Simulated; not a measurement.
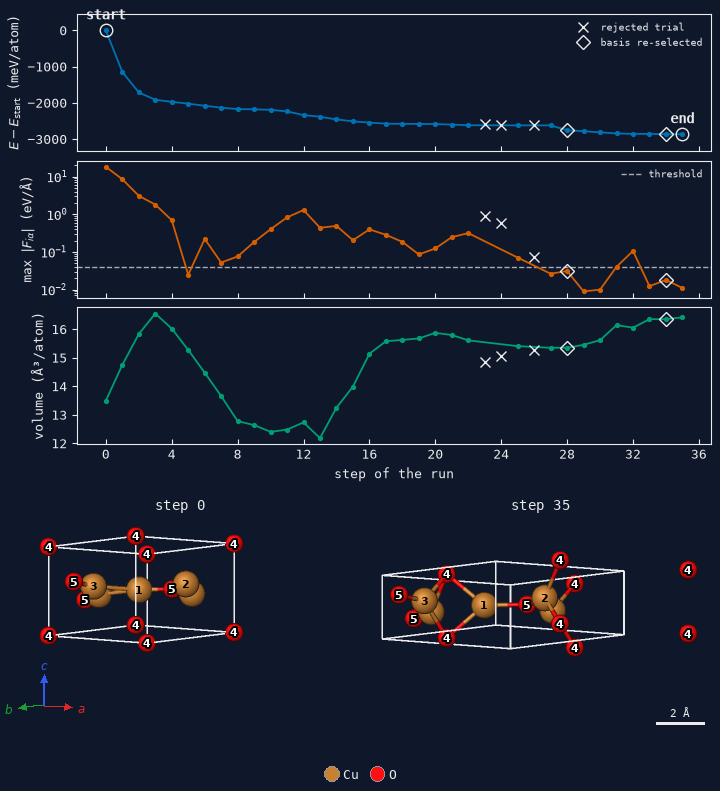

First and last geometry of a relaxation of a crystal of Cu3O2 (a generated structure, set up in P-6m2) (coarse preliminary run), with the history of the run. The picture is a ball-and-stick view of the cell of the calculation, seen from a free direction.

All numbers below come from DFT PBE, scalar-relativistic, plane waves, PAW. (plane-wave cutoff 420 eV; k-point mesh 6 × 6 × 4; occupations gaussian; smearing width 0.1 eV; collinear spin; cell and atoms relaxed; force threshold 0.04 eV/Å; at most 70 steps)

**Did the run converge, and what did it change?**

The run was cut off at its time limit before the relaxation converged, so the last structure is only a point on the way. The largest move relative to the cell is that of O4, 2.72 Å along [1 −1 0]. By element the largest moves are O 2.72 Å, Cu 0.69 Å. The volume changes by +21.6 %, with a = b 4.533 → 5.902 Å (+30.2 %), c 3.794 → 2.719 Å (−28.3 %). Some distances before and after: Cu1–O4 4.275 → 2.095 Å, Cu2–O4 2.957 → 2.094 Å, Cu2–Cu3 2.430 → 3.147 Å, Cu1–Cu2 2.430 → 3.143 Å. New near contacts form: Cu1–O4 (4.27 → 2.09 Å), Cu2–O4 (2.96 → 2.09 Å), Cu3–O4 (2.96 → 2.09 Å). Near contacts open: Cu1–Cu2 (2.10 → 2.76 Å), Cu1–Cu3 (2.10 → 2.76 Å), Cu2–Cu3 (2.10 → 2.76 Å). The space group (tolerance 0.01 Å) goes from P-6m2 (No. 187) to Amm2 (No. 38). After 30 accepted moves (35 points after the start) the energy has fallen by 2864 meV per atom. Largest force component: 18 eV/Å at the start, 0.011 eV/Å at the end. The pressure goes from 89.25 to 0.06 GPa. The line search rejected the trial steps at points 23, 24, 26 of the run, counted from 0. At 2 points the geometry stayed and the basis and grid were re-selected for the new cell (energy shift of 134 meV per atom at most each time). The program noted that the starting moments weren't kept. Cost: 33 min on 1 thread of Intel(R) Xeon(R) Processor @ 2.70GHz, on a shared host, peak memory 0.5 GiB.

```json
{"step": "0", "E − E(0), meV/atom": "0.00", "largest force component, eV/Å": "18.2086", "pressure, GPa": "89.25", "volume, Å³/atom": "13.501", "note": ""}
{"step": "1", "E − E(0), meV/atom": "-1144.80", "largest force component, eV/Å": "8.5021", "pressure, GPa": "46.13", "volume, Å³/atom": "14.752", "note": ""}
{"step": "2", "E − E(0), meV/atom": "-1711.32", "largest force component, eV/Å": "3.0915", "pressure, GPa": "20.00", "volume, Å³/atom": "15.836", "note": ""}
{"step": "3", "E − E(0), meV/atom": "-1912.27", "largest force component, eV/Å": "1.8055", "pressure, GPa": "3.23", "volume, Å³/atom": "16.553", "note": ""}
{"step": "4", "E − E(0), meV/atom": "-1968.29", "largest force component, eV/Å": "0.6952", "pressure, GPa": "-0.44", "volume, Å³/atom": "16.026", "note": ""}
{"step": "5", "E − E(0), meV/atom": "-2019.67", "largest force component, eV/Å": "0.0246", "pressure, GPa": "-2.28", "volume, Å³/atom": "15.276", "note": ""}
{"step": "6", "E − E(0), meV/atom": "-2076.90", "largest force component, eV/Å": "0.2205", "pressure, GPa": "-2.96", "volume, Å³/atom": "14.481", "note": ""}
{"step": "7", "E − E(0), meV/atom": "-2130.37", "largest force component, eV/Å": "0.0522", "pressure, GPa": "-2.55", "volume, Å³/atom": "13.661", "note": ""}
{"step": "8", "E − E(0), meV/atom": "-2168.77", "largest force component, eV/Å": "0.0755", "pressure, GPa": "-0.56", "volume, Å³/atom": "12.782", "note": ""}
{"step": "9", "E − E(0), meV/atom": "-2176.36", "largest force component, eV/Å": "0.1829", "pressure, GPa": "-0.71", "volume, Å³/atom": "12.644", "note": ""}
{"step": "10", "E − E(0), meV/atom": "-2189.92", "largest force component, eV/Å": "0.4001", "pressure, GPa": "0.31", "volume, Å³/atom": "12.408", "note": ""}
{"step": "11", "E − E(0), meV/atom": "-2233.89", "largest force component, eV/Å": "0.8238", "pressure, GPa": "0.45", "volume, Å³/atom": "12.485", "note": ""}
{"step": "13", "E − E(0), meV/atom": "-2380.97", "largest force component, eV/Å": "0.4365", "pressure, GPa": "8.12", "volume, Å³/atom": "12.188", "note": ""}
{"step": "14", "E − E(0), meV/atom": "-2454.86", "largest force component, eV/Å": "0.4904", "pressure, GPa": "1.48", "volume, Å³/atom": "13.255", "note": ""}
{"step": "15", "E − E(0), meV/atom": "-2506.41", "largest force component, eV/Å": "0.2041", "pressure, GPa": "4.76", "volume, Å³/atom": "13.994", "note": ""}
{"step": "17", "E − E(0), meV/atom": "-2571.24", "largest force component, eV/Å": "0.2843", "pressure, GPa": "-0.98", "volume, Å³/atom": "15.583", "note": ""}
{"step": "18", "E − E(0), meV/atom": "-2576.73", "largest force component, eV/Å": "0.1845", "pressure, GPa": "0.40", "volume, Å³/atom": "15.627", "note": ""}
{"step": "19", "E − E(0), meV/atom": "-2577.84", "largest force component, eV/Å": "0.0855", "pressure, GPa": "0.33", "volume, Å³/atom": "15.680", "note": ""}
{"step": "21", "E − E(0), meV/atom": "-2596.90", "largest force component, eV/Å": "0.2464", "pressure, GPa": "-1.41", "volume, Å³/atom": "15.799", "note": ""}
{"step": "22", "E − E(0), meV/atom": "-2615.03", "largest force component, eV/Å": "0.3154", "pressure, GPa": "-0.96", "volume, Å³/atom": "15.613", "note": ""}
{"step": "23", "E − E(0), meV/atom": "-2570.67", "largest force component, eV/Å": "0.8949", "pressure, GPa": "6.47", "volume, Å³/atom": "14.865", "note": "rejected"}
{"step": "24", "E − E(0), meV/atom": "-2609.06", "largest force component, eV/Å": "0.5814", "pressure, GPa": "3.79", "volume, Å³/atom": "15.058", "note": "rejected"}
{"step": "26", "E − E(0), meV/atom": "-2618.44", "largest force component, eV/Å": "0.0728", "pressure, GPa": "-0.41", "volume, Å³/atom": "15.271", "note": "rejected"}
{"step": "27", "E − E(0), meV/atom": "-2618.93", "largest force component, eV/Å": "0.0263", "pressure, GPa": "0.07", "volume, Å³/atom": "15.353", "note": ""}
{"step": "28", "E − E(0), meV/atom": "-2752.70", "largest force component, eV/Å": "0.0310", "pressure, GPa": "10.54", "volume, Å³/atom": "15.353", "note": "same geometry, new basis"}
{"step": "30", "E − E(0), meV/atom": "-2811.19", "largest force component, eV/Å": "0.0099", "pressure, GPa": "6.82", "volume, Å³/atom": "15.620", "note": ""}
{"step": "31", "E − E(0), meV/atom": "-2840.46", "largest force component, eV/Å": "0.0401", "pressure, GPa": "2.67", "volume, Å³/atom": "16.146", "note": ""}
{"step": "32", "E − E(0), meV/atom": "-2854.15", "largest force component, eV/Å": "0.1061", "pressure, GPa": "1.55", "volume, Å³/atom": "16.057", "note": ""}
{"step": "34", "E − E(0), meV/atom": "-2863.55", "largest force component, eV/Å": "0.0180", "pressure, GPa": "0.52", "volume, Å³/atom": "16.355", "note": "same geometry, new basis"}
{"step": "35", "E − E(0), meV/atom": "-2863.86", "largest force component, eV/Å": "0.0110", "pressure, GPa": "0.06", "volume, Å³/atom": "16.418", "note": ""}
```
